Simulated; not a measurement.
AlIn7As8, 64 atoms, a = 12.07 Å, b = 12.07 Å, c = 12.07 Å, α = 90.00°, β = 90.00°, γ = 90.00°.

Space group F-43m; a generated structure, not necessarily the stable one.

All numbers below come from DFT PBEsol, scalar-relativistic, plane waves, PAW.

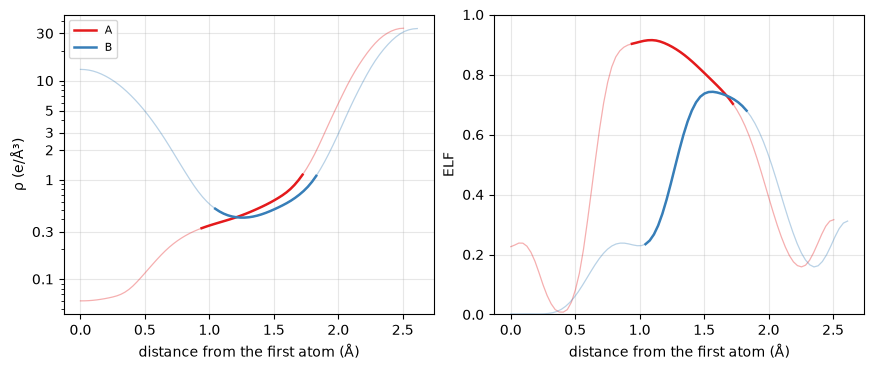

AlIn7As8. Valence electron density and ELF along straight lines between neighbouring atoms. Thin, pale parts lie inside the atomic spheres.

Core electrons are frozen (PAW), and the valence fields are smoothed inside the atomic spheres.

Question: Which curve belongs to which contact (Al–As and In–As)? The first atom named is at distance zero.

Answer: Curve A: Al–As (2.51 Å): the density is about 0.44 e/Å³ at the midpoint; the ELF peaks at about 0.90 between the atoms. Curve B: In–As (2.61 Å): ρ is about 0.42 e/Å³ halfway; the ELF peaks at about 0.75 between the atoms.

Cost: the PBEsol cell relaxation behind this (16 atoms in its input) needed 2.1 min on 4 threads of Intel Xeon Platinum 8488C (Sapphire Rapids), with a peak memory of 1.8 GiB. The host was shared, so the time is rough. The program was a development build.
